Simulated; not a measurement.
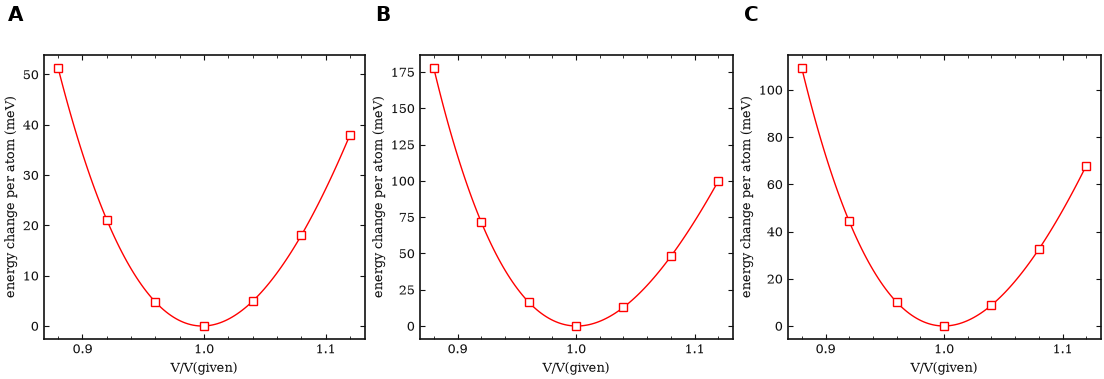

Each panel shows the energy change per atom against V/V(given) for one of these solids: Au, P6_3/mmc (No. 194), 17.0 Å³/atom; Be, Im-3m (No. 229), 7.8 Å³/atom; Cu, P6_3/mmc (No. 194), 11.3 Å³/atom.

Calculation: plane-wave DFT, scalar-relativistic PAW made under PBE with cores redone for the functional, no dispersion; the given relaxed cell is scaled uniformly, energy at zero smearing counts from the unscaled cell, pressure at the given Fermi-Dirac smearing is positive in compression. Level: PBEsol, no spin polarisation.

> Match the panels to the solids.

A is Be (energy change per atom from 0.00 meV to 51.24 meV, V0 7.743 Å³/atom, B0 126 GPa); B is Au (energy change per atom from 0 meV to 178 meV, V0 17.03 Å³/atom, B0 171 GPa); C is Cu (energy change per atom from 0 meV to 109 meV, V0 11.33 Å³/atom, B0 167 GPa).

Cost: 21 timed runs behind this (PBEsol equation of state) took 0.62 to 4.3 s of wall time each (median 0.97 s), on 2 threads of various Intel Xeon processors. The hosts were shared, and the program was a development build.
